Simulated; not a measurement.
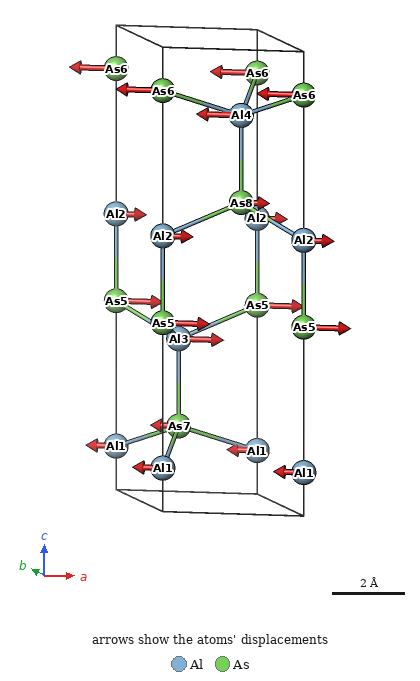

The lowest optical mode of crystalline AlAs (a generated structure), space group P6₃mc (No. 186), at the zone centre. The red arrows give the relative displacements of the atoms. Style: ball-and-stick. Shown: the cell of the calculation, slightly off an axis.

Level of theory: DFT PBE, scalar-relativistic, plane waves, PAW. Set-up: plane-wave cutoff 420 eV; k-point mesh 12 × 12 × 2; occupations fixed; no spin polarisation.

Frequencies are those without the non-analytic (LO–TO) term.

Question: Is the structure stable against all modes at this point?

Answer: Yes: this softest mode has a real frequency, and so have all others here. That speaks for this wave vector alone: the rest of the zone isn't judged here. This is the E₂ mode (doubly degenerate; one member of the set is drawn) at 58 cm⁻¹, the lowest optical level, Raman-active by symmetry. All motion is along a; atoms of one kind move against one another, with no net shift of any sublattice; it mainly bends the Al–As bonds; the kinetic energy is shared as As 74 %, Al 26 %.

Cost: the PBE phonon run behind this took 11 min on 4 threads of Arm Neoverse V1, with a peak memory of 3.1 GiB. Command: `dft run input.yaml --threads 4 --pin off --max-ram 8192MiB --backend cpu --events-out ev --progress --plain --runs-dir out`. The host was shared, so the time is rough. The program was a development build.
